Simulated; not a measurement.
**CaF4: density, localisation and related maps**

Input

```
crystal:
  lattice:
    - [-2.6799227691, 2.6799227691, 2.6799227691]
    - [2.6799227691, -2.6799227691, 2.6799227691]
    - [2.6799227691, 2.6799227691, -2.6799227691]
  atoms:
    - { symbol: Ca, position: [0.0, 0.0, 0.0] }
    - { symbol: F, position: [0.5000129483, 0.5000129483, 0.5000129483], spin: 0.55 }
    - { symbol: F, position: [0.4999870517, 0.0, 0.0], spin: 0.55 }
    - { symbol: F, position: [0.0, 0.0, 0.4999870517], spin: 0.55 }
    - { symbol: F, position: [0.0, 0.4999870517, 0.0], spin: 0.55 }
basis:
  ecutwfc: 420
kpoints:
  mp_grid: { grid: [10, 10, 10] }
hamiltonian:
  xc: pbe
  dispersion: d3bj
scf:
  occupations: { method: gaussian, width: 0.2 }
output:
  forces: true
  stress: true
  eigenvalues: true
  populations: true
  write_density: true
  write_potential: true
  elf: true
  volumetric_format: npy
magnetization:
  spin_polarized: true
relax:
  adjacent_minimum: "off"
  f_tol: 0.001
  max_steps: 60
  cell: { stress_tol: 0.01 }
```

Command:

```sh
dft run input.yaml --threads 2 --pin off --max-ram 7168MiB --backend cpu --events-out ev --progress --plain --runs-dir out
```

Below, planes, directions and counts refer to the conventional cell (a = 5.36 Å, b = 5.36 Å, c = 5.36 Å, α = 90.00°, β = 90.00°, γ = 90.00°).

The fields are those of the run's last geometry, not of the input's.

Space group Im-3m; spin-polarised.

These are results of DFT PBE+D3(BJ), scalar-relativistic, plane waves, PAW, not measurements.

Core electrons are frozen (PAW), and the valence fields are smoothed inside the atomic spheres.

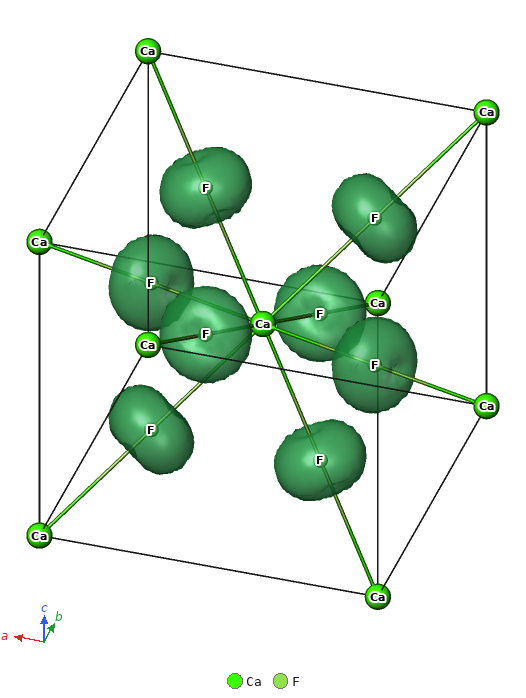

Figure 1. Isosurfaces of the magnetisation density (up minus down) at +0.1 (green) and −0.1 e/Å³ (red), seen at an oblique angle. Sticks mark near contacts.

Which atoms carry the moments, and with what signs?

The largest spin moments sit on F: +0.5 μB (×8) in one cell of 10 atoms: parallel moments (a ferromagnetic arrangement) in this solution. The cell of the calculation (5 atoms) carries 2.0 μB of net spin moment. Only one sign reaches the isovalue.

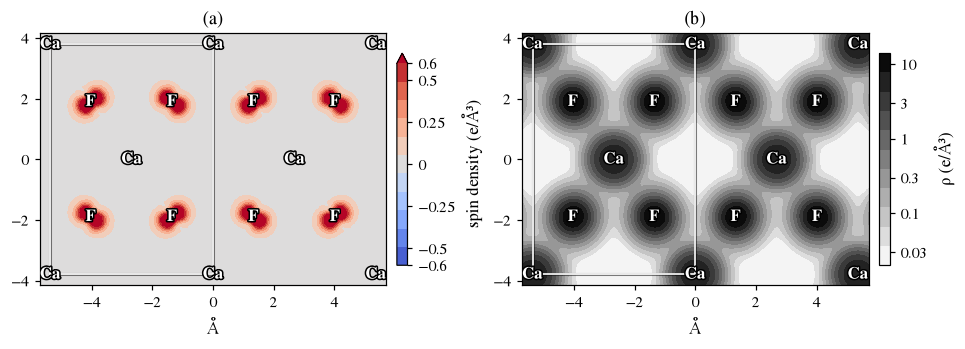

Figure 2. (a) magnetisation density (up minus down); (b) valence electron density on the (11̄0) plane of the conventional cell.

What do the fields say about this system?

- Atoms in the plane: Ca and F.
- Ca–F (2.32 Å): ρ is about 0.24 e/Å³ halfway.
- Between the atoms the lowest density in this plane is 0.003 e/Å³.

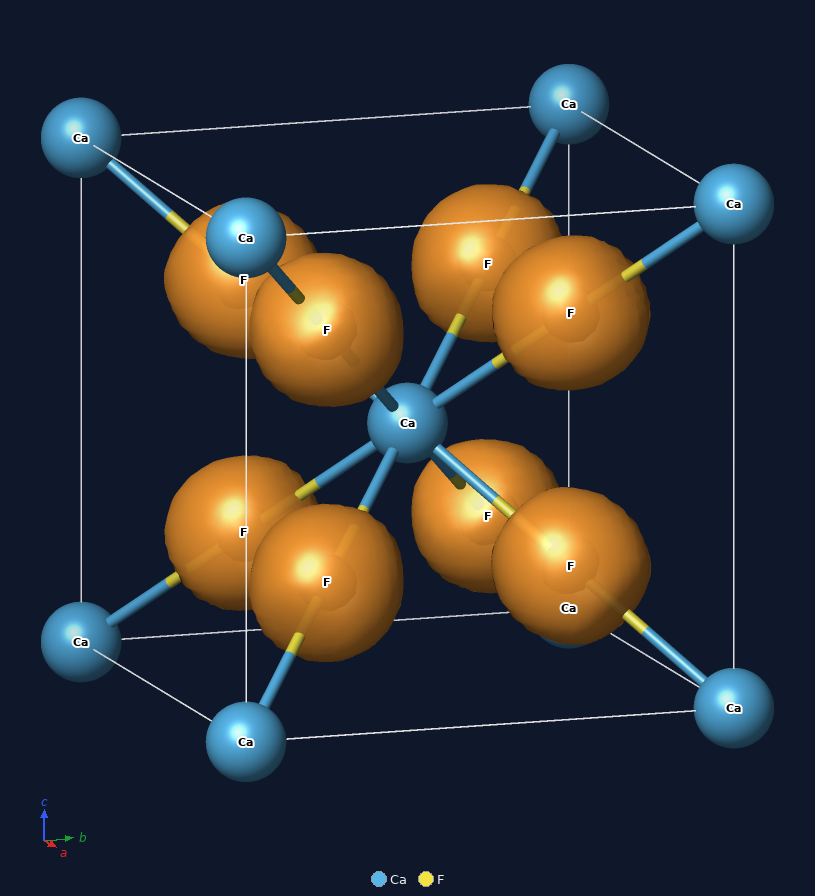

Figure 3. Isosurface of the ELF at 0.7 (orange), seen at an oblique angle. Core shells and regions of very low density are left out. Sticks mark near contacts.

Describe the localisation domains.

The surface consists of eight regions wrapped around F (the valence shell of each), counted in one cell of 10 atoms. Regions shared between cells count once.


Ca–F (2.32 Å): the ELF is about 0.05 at the midpoint (no shared electron pair shows on this line).

Does the calculation make it a metal, or give it a gap?

It is gapless in this calculation (a metal or semimetal).

Timing: a run of the PBE+D3(BJ) cell relaxation behind this (5 atoms in its input) needed 39 s on 2 threads of Intel Xeon Platinum 8488C (Sapphire Rapids), with a peak memory of 0.53 GiB. The host was shared, so the time is rough. The program was a development build.
